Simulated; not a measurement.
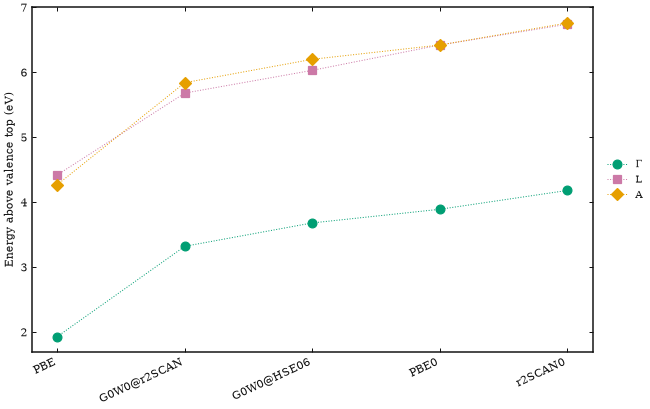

Lowest conduction level at each named k point, counted from the valence-band top at Γ, by several methods on one cell of wurtzite GaN, space group P6_3mc, 4 atoms in the cell, relaxed with r2SCAN; a = 3.183 Å, c = 5.184 Å (hexagonal axes). All runs are without spin-orbit coupling and carry no moments. The cell is at 6 GPa in PBE.

How do the methods rank at Γ?

From low to high: PBE 1.93, G0W0@r2SCAN 3.32, G0W0@HSE06 3.68, PBE0 3.89, r2SCAN0 4.18 eV.

Do the methods agree on which of these conduction levels is lowest?

Yes: all put it at Γ.

| method | program | Γ (eV) | L (eV) | A (eV) |
| --- | --- | --- | --- | --- |
| PBE | unnamed code | 1.93 | 4.42 | 4.27 |
| G0W0@r2SCAN | unnamed code | 3.32 | 5.68 | 5.84 |
| G0W0@HSE06 | unnamed code | 3.68 | 6.03 | 6.20 |
| PBE0 | unnamed code | 3.89 | 6.42 | 6.42 |
| r2SCAN0 | unnamed code | 4.18 | 6.74 | 6.76 |

Settings. PBE: built-in PAW set, 12×12×6 k mesh, 420 eV cutoff, Fermi-Dirac smearing of 0.02 eV. G0W0@r2SCAN: r2SCAN, built-in PAW set, 6×6×4 k mesh, 500 eV cutoff, fixed occupations, G0W0 with empty bands 171, screening cutoff 140 eV and frequency treatment contour deformation. G0W0@HSE06: HSE06, built-in PAW set, 6×6×4 k mesh, 420 eV cutoff, fixed occupations, G0W0 with empty bands 171, screening cutoff 140 eV and frequency treatment contour deformation. PBE0: built-in PAW set, 6×6×4 k mesh, 420 eV cutoff, fixed occupations. r2SCAN0: built-in PAW set, 6×6×4 k mesh, 500 eV cutoff, fixed occupations.

These are five of the 12 methods that were run on this cell. G0W0@r2SCAN, G0W0@HSE06, PBE0 and r2SCAN0: the PAW data sets were made with another functional. G0W0@r2SCAN and G0W0@HSE06: the filled d shell of Ga makes GW gaps converge slowly, so they lie under their value at the basis limit. G0W0@r2SCAN and G0W0@HSE06: the k mesh is thin for GW. PBE0 and r2SCAN0: the k mesh is thin for exact exchange. LDA, GGA and most meta-GGA functionals understate gaps. The GW values are at finite bands, cutoffs and mesh, short of the basis limit.

Run times: 5 timed runs behind this (inputs of 4 atoms) needed 2.3 s to 3.7 min of wall time each (median 1.9 min), on 2 to 4 threads of various Arm Neoverse and Intel Xeon processors (where recorded). For example: PBE single point, 2.3 s on 2 threads; r2SCAN0 single point, 45 s on 4 threads; PBE0 single point, 1.9 min on 2 threads. Launch command of the longest: `dft run input.yaml --threads 2 --pin off --max-ram 3686MiB --backend cpu --events-out ev --progress --plain --runs-dir out`. Each time covers all that its run computed. Some hosts were shared with other jobs. The program was a development build.
